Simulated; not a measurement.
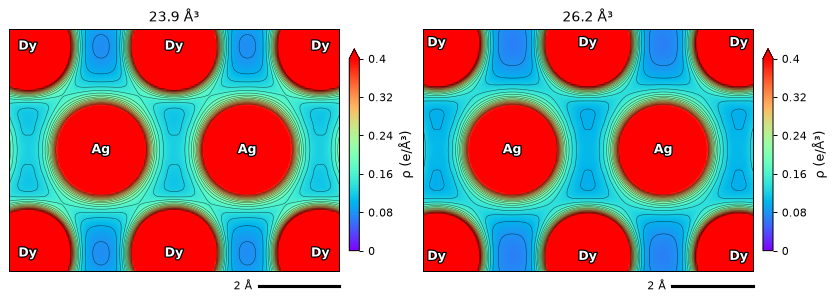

DyAg. The valence pseudo-density of cells scaled evenly to different volumes (given per atom above each panel), on the (101) plane of each (indices in the axes of the cell below), at one length scale and on one colour scale.

A generated structure, not necessarily the stable one; computed without spin polarisation; no Hubbard U on the f states and no spin–orbit coupling.

These are results of DFT PBE, scalar-relativistic, plane waves, PAW; 4f electrons in the core of a trivalent norm-conserving potential, not measurements.

The largest cell:

```
Dy Ag
1.0
     3.74445    0.00000    0.00000
     0.00000    3.74445    0.00000
     0.00000    0.00000    3.74445
Dy Ag
1 1
Direct
  0.00000 0.00000 0.00000
  0.50000 0.50000 0.50000
```

| volume (Å³/atom) | Dy–Ag contact in the plane (Å) | ρ at its midpoint (e/Å³) | pressure (GPa) | 
| --- | --- | --- | --- |
| 23.86 | 3.141 | 0.163 | 0.0 | 
| 24.58 | 3.172 | ? | ? | 
| 26.25 | 3.243 | 0.140 | −5.4 | 

**Estimate the missing row, and compare with the calculation.**

Over the known rows ln ρ falls by 1.49 per Å of Dy–Ag distance (the line through the two), which gives 0.156 e/Å³ at 3.172 Å; the calculation gives 0.155 e/Å³. For the pressure, a straight line in volume between the neighbouring rows gives −1.6 GPa; the calculation gives −2.0, lower because pressure rises ever faster on compression.

Timing: 3 timed runs behind this (PBE single point; inputs of 2 atoms) needed 4.5 to 7.2 s of wall time each, on one thread of AMD EPYC 9R45 (Zen 5). Launch command: `dft run input.yaml --threads 1 --pin off --max-ram 2816MiB --backend cpu --events-out ev --progress --plain --runs-dir out`. The hosts were shared, and the program was a development build.
